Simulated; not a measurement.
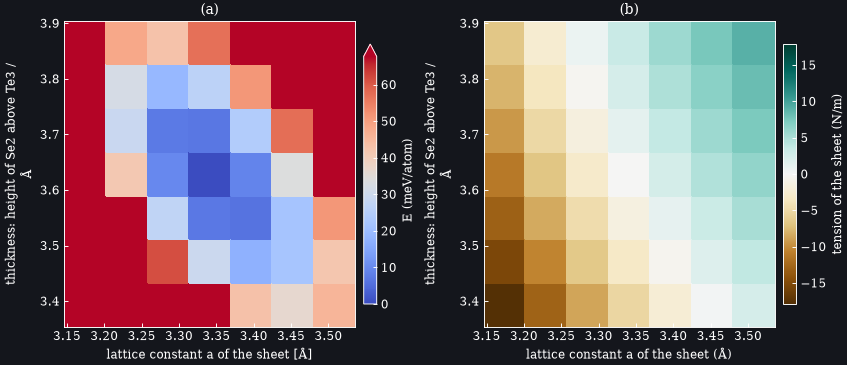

A two-dimensional sheet of TeWSe of the 1T type (3 atoms in the cell). 
- The lattice constant and the thickness of a sheet are varied, nothing relaxed.
- The first coordinate is: lattice constant a of the sheet (both vectors scaled alike); the second: thickness: height of Se2 above Te3, all heights scaled alike.
- The scan uses a 7 × 7 grid.
- Points are written as (first, second).
- Energies are in meV/atom, from the lowest grid point.
- All numbers below come from an electronic-structure code, DFT PBE+D3(BJ), scalar-relativistic, plane waves, PAW. Settings: cutoff 420 eV, k-mesh 12×12×1, gaussian smearing 0.01 eV, no spin polarisation.

Panel (a) is the energy and panel (b) the computed tension of the sheet on the same grid.

Drawn: one coloured cell a grid point, one colour for all values above the top of the scale.

How does the tension of the sheet vary over the map, and what is it at the lowest grid point?

Answer. It runs from −17.9 N/m at (3.174 Å, 3.393 Å) to 8.9 N/m at (3.508 Å, 3.865 Å). At the lowest grid point, (3.341 Å, 3.629 Å), it is 0.0 N/m.

```tsv
second ↓, first →	3.174	3.230	3.286	3.341	3.397	3.453	3.508
3.865	−6.6	−2.6	0.8	3.5	5.7	7.5	8.9
3.787	−7.9	−3.8	−0.3	2.5	4.8	6.7	8.2
3.708	−9.5	−5.2	−1.6	1.3	3.7	5.7	7.3
3.629	−11.2	−6.7	−3.0	0.0	2.5	4.6	6.2
3.551	−13.1	−8.5	−4.7	−1.5	1.1	3.3	5.1
3.472	−15.4	−10.6	−6.6	−3.3	−0.5	1.9	3.8
3.393	−17.9	−12.9	−8.7	−5.2	−2.3	0.3	2.4
```

Cost: the run behind this (3 atoms in its input) took 13 min (wall time) on one thread of Arm Neoverse V2. Launch command: `dft run input.yaml --threads 1 --pin off --max-ram 3072MiB --backend cpu --events-out ev --progress --plain --runs-dir out`. The host was shared, so the time is rough. The program was a development build.
